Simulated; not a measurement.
## Single-point calculation of PbO2 (part 1 of 2)

The run: single-point calculation of PbO2 (6 atoms in the cell). Method and program: DFT, r2SCAN with spin-orbit coupling, plane waves, PAW.

The structure was built on a prototype by a generator. The geometry comes from this level: r2SCAN (a point of a series of strains). It belongs to a series of runs on one base structure; here: hydrostatic strain -2.0%.

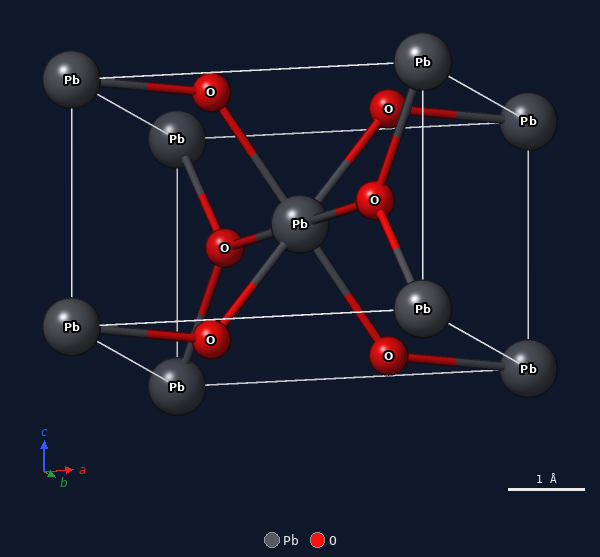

*The input geometry (ball-and-stick view of the cell of the calculation, seen at an oblique angle). An atom can appear more than once, as a periodic image.*

Near neighbours in the periodic cell (some may lie outside the picture): Pb has 6 O at 2.11 to 2.14 Å; O has 3 Pb at 2.11 to 2.14 Å.

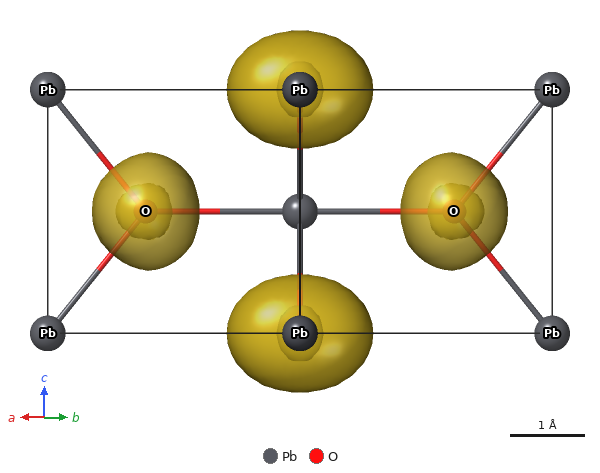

*Isosurface of the ELF at 0.7 (yellow), seen along [110]. Only the valence region is drawn (cores and ρ < 0.01 e/Å³ removed). Sticks mark near contacts. The outline is the cell set on symmetry axes.*

Values along some short contacts: Pb–O (2.11 Å): the ELF peaks at about 0.80 in the valence shell of O, 0.6 Å from its nucleus, and drops to about 0.25 between the two atoms. The fields are those of the smooth PAW valence density.

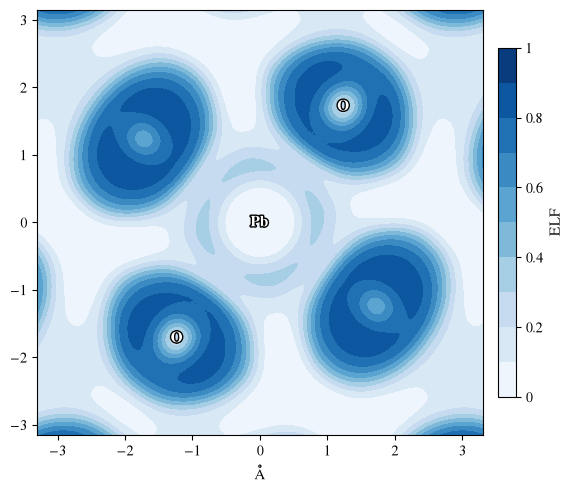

*ELF on the (111) plane of the conventional cell.*

Atoms in the plane: Pb and O. Pb–O (2.11 Å): the ELF peaks at about 0.80 in the valence shell of O, 0.6 Å from its nucleus, and drops to about 0.25 between the two atoms.

The input that produced these results follows, with the program's output.

### The input
```yaml
crystal:
  lattice:
    - [4.8841691594, 0.0, 0.0]
    - [0.0, 4.8841691594, 0.0]
    - [0.0, 0.0, 3.339469857]
  atoms:
    - { symbol: Pb, position: [0.0, 0.0, 0.0] }
    - { symbol: Pb, position: [0.5, 0.5, 0.5] }
    - { symbol: O, position: [0.3060607995, 0.3060607995, 0.0] }
    - { symbol: O, position: [0.1939392005, 0.8060607995, 0.5] }
    - { symbol: O, position: [0.8060607995, 0.1939392005, 0.5] }
    - { symbol: O, position: [0.6939392005, 0.6939392005, 0.0] }
kpoints:
  mp_grid: { grid: [6, 6, 8] }
  band_path:
    path:
      - [0.0, 0.0, 0.0]
      - [0.0, 0.5, 0.0]
      - [0.5, 0.5, 0.0]
      - [0.0, 0.0, 0.5]
      - [0.0, 0.5, 0.5]
      - [0.5, 0.5, 0.5]
      - [-0.003825, -0.003825, 0.072917]
      - [-0.078776, -0.078776, -0.014974]
    npoints: 1
hamiltonian:
  xc: r2scan
scf:
  occupations: { method: fermi_dirac, width: 0.02 }
  n_extra_bands: 10
magnetization:
  noncollinear: true
  spin_orbit: true
output:
  forces: true
  stress: true
  eigenvalues: true
  write_density: true
  write_potential: true
  elf: true
  volumetric_format: npy
```

### Log
```
scf.n_extra_bands = 10 over 52 filled bands (N_el = 52.0): the run solves 62 bands
Engine: dft, x86_64-unknown-linux-gnu
Pseudopotentials: kind: paw_fr
Pseudopotential: Pb, paw_fr, valence charge 14, recommended cutoff 500 eV (meta_gga), Pb.paw#standard-fr
Pseudopotential: O, paw_fr, valence charge 6, recommended cutoff 500 eV (meta_gga), O.paw#standard-fr
Functional definition: r2SCAN
  parameter k0 = 0.174
  parameter k1 = 0.065
  parameter a1 = 4.9479
  exchange = r2scan_x(k0 = k0, k1 = k1, a1 = a1)
  correlation = r2scan_c
non-collinear run that drives no moment, with spin-orbit: no starting moment large enough to seed its density (crystal.atoms[].spin), no starting occupations that ask for one, no magnetisation constraint and no magnetic field, so the semilocal B_xc is pinned to zero
Crystal: 6 atoms, lattice volume = 79.663 Å³
Basis set: ecut = 500 eV, 2005 PW (Γ), exchange–correlation on 144×144×100 points (64 copies of the dense FFT grid, shifted against one another)
Bands: 62, of which v1, the nominal top of the filled ones, is band 52 counted from 1 (51 counted from 0)
Symmetry: 16 space group operations + 16 with time reversal
Magnetic group: BNS 136.496 (UNI 1156), of the structure as read, at distance tolerance 4.3e-5 Å
k-points: 50 of 288
Projection manifold: j_resolved (fully-relativistic pseudo-atomic orbitals)
Non-local potential: Pb, projectors of the file, l = 0: 2, l = 1: 4, l = 2: 4, l = 3: 4
Non-local potential: O, projectors of the file, l = 0: 2, l = 1: 4, l = 2: 2
PAW form: soft (Blöchl's): semilocal exchange-correlation on the pseudo side does not see the compensation charge
PAW frozen core: Pb, regenerated for the run's functional (the file was generated under x = pbe(κ = 0.804, μ = 0.2195149727645171), c = pbe(β = 0.06672455060314922))
PAW frozen core: O, regenerated for the run's functional (the file was generated under x = pbe(κ = 0.804, μ = 0.2195149727645171), c = pbe(β = 0.06672455060314922))
PAW one-centre angular grid: Pb, 590 points (default); XC on 303 of its mesh's 2897 points in the sphere
PAW one-centre angular grid: O, 302 points (default); XC on 160 Gauss nodes
Initial density: superposition of atomic densities (chi_scale 0.1, normalization cell, long waves kept (reshape's long-wave potential 0.00 eV rms))
Initial wavefunctions: pseudopotential atomic-orbital guess
Functional: x = r2scan, c = r2scan; τ floored in thin density (d = 2e-4 eV/Å³)
SCF iter   1: F=—  HF=-26044.941622 eV  |F-HF|=—  |Δ(HF+E_count)|=         —  Δρ=9.50e-2  dr2=5.86e0  dr2_τ=1.64e-1  dr2_m=0.00e0 (ungated)  ethr=3.10e-3  |M|=0.00e0 ∫|m|=0.00e0 μB  |m|>n=0.0e0 m-floor=0.0e0 τ_xc=0.0e0  β_m=0.30  ⟨swp⟩=7.6  Hψ=8553  notcnv=0
preconditioner: auto → Resta (q_TF=auto, 2.541 Å⁻¹)  ε∞=4.1  [insulator: Δε(μ)=0.278 eV  Ē_g=17.080 eV  σ=0.020 eV  W_gap=1.00  n_scr=18 (ndim 8)  ℏωp=30.0 eV  f_vac=0.000  D(μ)=0.00/eV (n_scr^D=0)  ε∞_Penn≈4.1]
spin=Noncollinear: Resta preconditioning applied to the charge; magnetization (m_x, m_y, m_z) channels mix plain (no charge-response kernel on spin).
SCF iter   2: F=—  HF=-26044.081274 eV  |F-HF|=—  |Δ(HF+E_count)|=   8.60e-1  Δρ=5.91e-2  dr2=1.94e0  dr2_τ=1.75e-2  dr2_m=0.00e0 (ungated)  ethr=3.10e-3  |M|=0.00e0 ∫|m|=0.00e0 μB  |m|>n=0.0e0 m-floor=0.0e0 τ_xc=0.0e0  β_m=0.49  ⟨swp⟩=3.0  Hψ=2816  notcnv=0  defer=264
SCF iter   3: F=—  HF=-26043.938018 eV  |F-HF|=—  |Δ(HF+E_count)|=   1.43e-1  Δρ=1.99e-2  dr2=1.86e-1  dr2_τ=3.99e-3  dr2_m=0.00e0 (ungated)  ethr=3.10e-3  |M|=0.00e0 ∫|m|=0.00e0 μB  |m|>n=0.0e0 m-floor=0.0e0 τ_xc=0.0e0  β_m=0.62  ⟨swp⟩=2.4  Hψ=2076  notcnv=0  defer=264
SCF iter   4: F=—  HF=-26043.931049 eV  |F-HF|=—  |Δ(HF+E_count)|=   6.97e-3  Δρ=3.92e-3  dr2=5.81e-3  dr2_τ=2.23e-4  dr2_m=0.00e0 (ungated)  ethr=3.58e-4  |M|=0.00e0 ∫|m|=0.00e0 μB  |m|>n=0.0e0 m-floor=0.0e0 τ_xc=0.0e0  β_m=0.81  ⟨swp⟩=3.8  Hψ=3240  notcnv=0  defer=264
SCF iter   5: F=—  HF=-26043.936104 eV  |F-HF|=—  |Δ(HF+E_count)|=   5.05e-3  Δρ=1.02e-3  dr2=7.32e-4  dr2_τ=1.99e-5  dr2_m=0.00e0 (ungated)  ethr=1.12e-5  |M|=0.00e0 ∫|m|=0.00e0 μB  |m|>n=0.0e0 m-floor=0.0e0 τ_xc=0.0e0  β_m=0.84  ⟨swp⟩=3.4  Hψ=3288  notcnv=0  defer=264
SCF iter   6: F=—  HF=-26043.936107 eV  |F-HF|=—  |Δ(HF+E_count)|=   2.88e-6  Δρ=1.58e-4  dr2=1.86e-5  dr2_τ=2.04e-7  dr2_m=0.00e0 (ungated)  ethr=1.41e-6  |M|=0.00e0 ∫|m|=0.00e0 μB  |m|>n=0.0e0 m-floor=0.0e0 τ_xc=0.0e0  β_m=0.90  ⟨swp⟩=2.9  Hψ=3055  notcnv=0  defer=264
SCF iter   7: F=—  HF=-26043.936069 eV  |F-HF|=—  |Δ(HF+E_count)|=   3.72e-5  Δρ=3.34e-5  dr2=7.85e-7  dr2_τ=1.04e-8  dr2_m=0.00e0 (ungated)  ethr=3.59e-8  |M|=0.00e0 ∫|m|=0.00e0 μB  |m|>n=0.0e0 m-floor=0.0e0 τ_xc=0.0e0  β_m=0.95  ⟨swp⟩=2.9  Hψ=2977  notcnv=0  defer=264
SCF iter   8: F=-26043.936070 eV  HF=-26043.936070 eV  |F-HF|=4.74e-9  |Δ(HF+E_count)|=   2.34e-7  Δρ=6.69e-6  dr2=2.81e-8  dr2_τ=3.52e-10  dr2_m=0.00e0 (ungated)  ethr=1.92e-10  |M|=0.00e0 ∫|m|=0.00e0 μB  |m|>n=0.0e0 m-floor=0.0e0 τ_xc=0.0e0  ⟨swp⟩=23.2  Hψ=16661  notcnv=0
SCF 1 converged in 8 iterations: F = -26043.936070 eV  dr2 = 2.81e-8
  Residual-converged pass: ⟨swp⟩=3.0  Hψ=2797  notcnv=0  max |occ|·‖R‖ = 6.3e-9 eV (tolerance 1.0e-8 eV)  dr2=2.81e-8  dr2_τ=3.52e-10  dr2_m=0.00e0 (ungated)  dr2_onsite=5.17e-9  max |Δocc| = 8.0e-11
  greatest PAW one-centre occupation: 0.986 electrons in one spin orbital (limit 2), on the Pb atom at site 1 (counted from 0), in its partial waves of l = 2
NSCF: frozen V_eff on 8 k-points
SCF converged after 8 iterations
Magnetization: |M| = 0.0000 μB,  M = (+0.0000, +0.0000, +0.0000) μB
Absolute magnetization: 0.0000 μB (∫|m|)
  site 0: m = (+0.0000, +0.0000, +0.0000) μB, |m| = 0.0000 μB  (R = 0.87 Å)
  site 1: m = (+0.0000, +0.0000, +0.0000) μB, |m| = 0.0000 μB  (R = 0.87 Å)
  site 2: m = (+0.0000, +0.0000, +0.0000) μB, |m| = 0.0000 μB  (R = 0.87 Å)
  site 3: m = (+0.0000, +0.0000, +0.0000) μB, |m| = 0.0000 μB  (R = 0.87 Å)
  site 4: m = (+0.0000, +0.0000, +0.0000) μB, |m| = 0.0000 μB  (R = 0.87 Å)
  site 5: m = (+0.0000, +0.0000, +0.0000) μB, |m| = 0.0000 μB  (R = 0.87 Å)
Free energy (F): -26043.936070 eV
Harris-Foulkes:  -26043.936070 eV  (|F-HF|=4.74e-9)
Internal energy: -26043.935713 eV  (E = F + TS)
E sigma→0 (E₀):  -26043.935891 eV
Entropy (-TS):   -0.000357 eV (-0.060 meV/atom)
Fermi energy:    8.424907 eV
--- Per-component energies (eV) ---
  E_band       = -77.304507
  E_kinetic    = 1293.515981
  E_local      = -3318.203923  (includes V_loc(G=0)·N_el)
  E_nonlocal   = 908.033222
  E_hartree    = 1287.733492
  E_xc         = -698.168832
  E_vxc        = -697.340486  (∫ρ·V_xc dr)
  E_paw        = -21474.948567  (= ΣΔE_a)
  E_vpaw       = -885.438704  (= ΣTr[D̂ρ^β])
  E_aug_tail   = 0.004074  (compensation charges beyond the density's cutoff)
  E_vtau       = 46.656871  (kinetic-family band-sum trace: ∫τ·v_τ [+ j·A + Jᵃ·Aᵃ] dr)
  E_ewald      = -4043.646322
  E_core_change = 1.745161  (= ΣΔE_core)
  E_smearing   = -0.000357  (= −TS)
  E_closure    = 0.000000  (closes the sum)
  Σ components = -26043.936070   (vs F -26043.936070, Δ=0.00e0)
--- Forces (eV/Å), atoms counted from 1 ---
  atom   1  Pb     0.00000000    -0.00000000     0.00000000
  atom   2  Pb     0.00000000     0.00000000     0.00000000
  atom   3  O      0.00796528     0.00796528     0.00000000
  atom   4  O     -0.00796528     0.00796528     0.00000000
  atom   5  O      0.00796528    -0.00796528     0.00000000
  atom   6  O     -0.00796528    -0.00796528     0.00000000
  max |Σ_I F_I| component: 6.94e-18 eV/Å
--- Stress (GPa, compression-positive) ---
        9.102069       0.000000       0.000000
        0.000000       9.102069       0.000000
        0.000000       0.000000      11.758634
  P = ⅓ Tr σ = 9.9876 GPa (99.876 kbar)
--- Band table (eV; the first three rows and the last of 50) ---
```

The run behind this (6 atoms in its input) took 9.2 s (wall time) on one NVIDIA H100 GPU, with 2 threads of AMD EPYC 7R13 (Zen 3). The host was shared, so the time is rough. The program was a development build.
